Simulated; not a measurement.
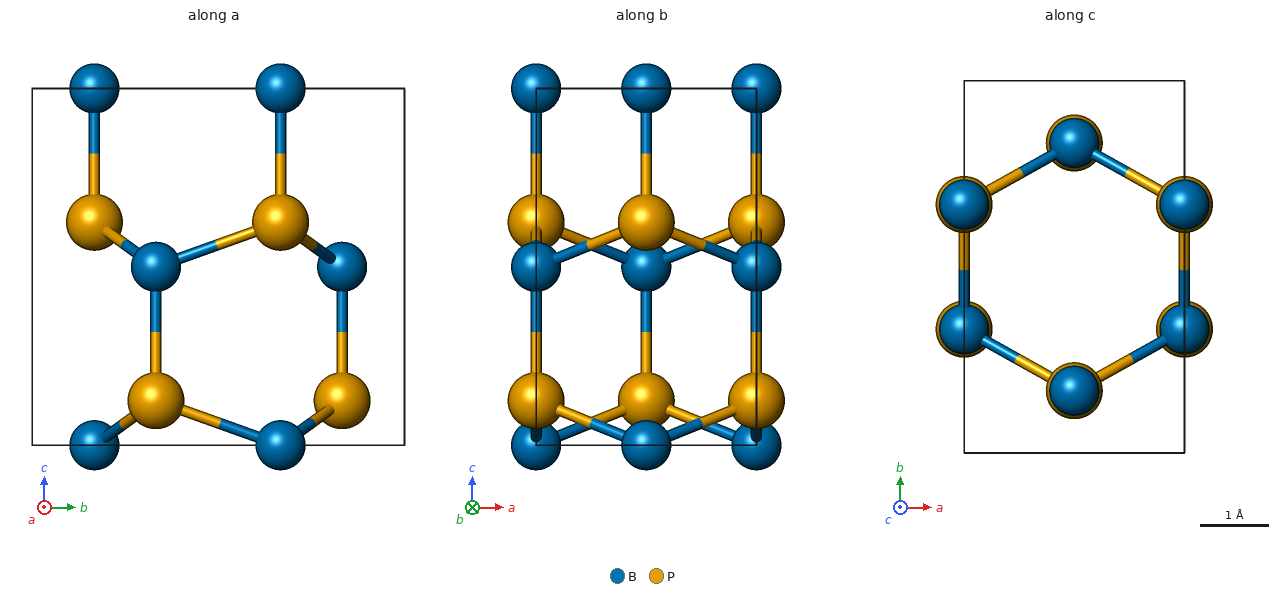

The image is a ball-and-stick drawing of a crystal, viewed along the a axis, along the b axis and along the c axis. The conventional unit cell is drawn as a box.

Lattice parameters: a = 3.2706 Å, b = 5.5267 Å, c = 5.2954 Å, α = 90.000°, β = 90.000°, γ = 90.000°.

Set out the cell and atoms as a CIF in P1 with every atom of the cell.

Answer.
```cif
data_structure
_symmetry_space_group_name_H-M 'P 1'
_symmetry_Int_Tables_number 1
_cell_length_a 3.2706
_cell_length_b 5.5267
_cell_length_c 5.2954
_cell_angle_alpha 90.000
_cell_angle_beta 90.000
_cell_angle_gamma 90.000
_cell_volume 95.72
loop_
_atom_site_label
_atom_site_type_symbol
_atom_site_fract_x
_atom_site_fract_y
_atom_site_fract_z
_atom_site_occupancy
B1 B 0.0000 0.6674 0.0000 1
B2 B 0.0000 0.3326 0.5000 1
P1 P 0.0000 0.6674 0.6250 1
P2 P 0.0000 0.3326 0.1250 1
B3 B 0.5000 0.1674 0.0000 1
B4 B 0.5000 0.8326 0.5000 1
P3 P 0.5000 0.1674 0.6250 1
P4 P 0.5000 0.8326 0.1250 1
```

The cell started as a structure type filled with these elements by a generator (whether the compound takes this form wasn't checked). The cell was then strained or its atoms displaced on purpose. The program was used for an electronic-structure calculation on it.

Time and hardware: the PBE single point behind this (4 atoms in its input) took 17 s (wall time) on 2 threads (processor not recorded). The command was `dft run input.yaml --threads 2 --pin off --max-ram 2211MiB --backend cpu --events-out ev --progress --plain --runs-dir out`. The program was a development build.
